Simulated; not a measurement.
System: CO (space group Fm-3m).

Calculation (development build): equation of state of a cubic crystal from periodic Kohn-Sham density functional theory without spin, third-order Birch-Murnaghan fit to the free energies; pressure corrected for the finite basis.

structure type rock salt; atoms in cell 2; space group number 225; lattice centring face-centred primitive; occupation method Fermi–Dirac; datasets soft-1 PAW; density tolerance 1e−07 eV; bands 9; density cutoff ratio 4; search for lower states default.

Settings that differ: r2SCAN: wave cutoff 500 eV, k mesh 15×15×15, occupation width 0.1 eV; PBE: wave cutoff 420 eV, k mesh 47×47×47, occupation width 0.0612 eV.

Describe the result: the pressure against volume, with one curve for each functional. The cases: r2SCAN; PBE.

The fitted equilibrium volumes, smallest first, are r2SCAN 7.748, PBE 7.855 Å³/atom. The fitted bulk moduli, smallest first, are PBE 171, r2SCAN 185 GPa. For r2SCAN, the pressure falls from 14.8 GPa at volume 7.2223 Å³/atom to −8.8 GPa at 8.1643 Å³/atom, and changes sign near 7.75 Å³/atom. For PBE, the pressure falls from 12.0 GPa at volume 7.3793 Å³/atom to −8.8 GPa at 8.3213 Å³/atom, and changes sign near 7.85 Å³/atom.

r2SCAN:
```json
{"volume (Å³/atom)": "7.2223", "pressure (GPa)": "14.8"}
{"volume (Å³/atom)": "7.4578", "pressure (GPa)": "7.6"}
{"volume (Å³/atom)": "7.6933", "pressure (GPa)": "1.3"}
{"volume (Å³/atom)": "7.9288", "pressure (GPa)": "-4.1"}
{"volume (Å³/atom)": "8.1643", "pressure (GPa)": "-8.8"}
```

PBE:
```json
{"volume (Å³/atom)": "7.3793", "pressure (GPa)": "12.0"}
{"volume (Å³/atom)": "7.5363", "pressure (GPa)": "7.7"}
{"volume (Å³/atom)": "7.6933", "pressure (GPa)": "3.7"}
{"volume (Å³/atom)": "7.8503", "pressure (GPa)": "0.1"}
{"volume (Å³/atom)": "8.0073", "pressure (GPa)": "-3.2"}
{"volume (Å³/atom)": "8.1643", "pressure (GPa)": "-6.1"}
{"volume (Å³/atom)": "8.3213", "pressure (GPa)": "-8.8"}
```

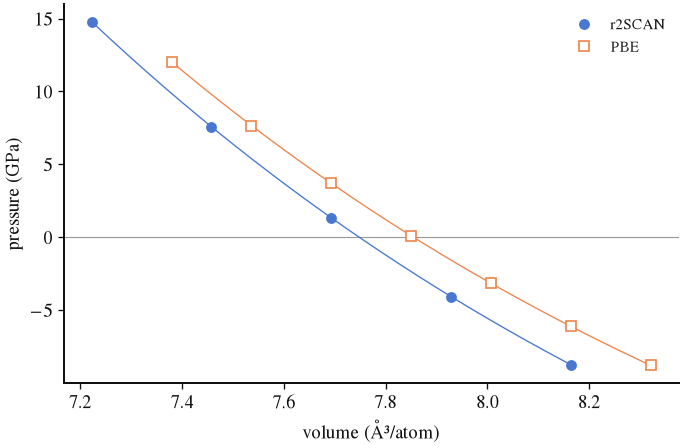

Note: cubic model structure, not the ambient form.
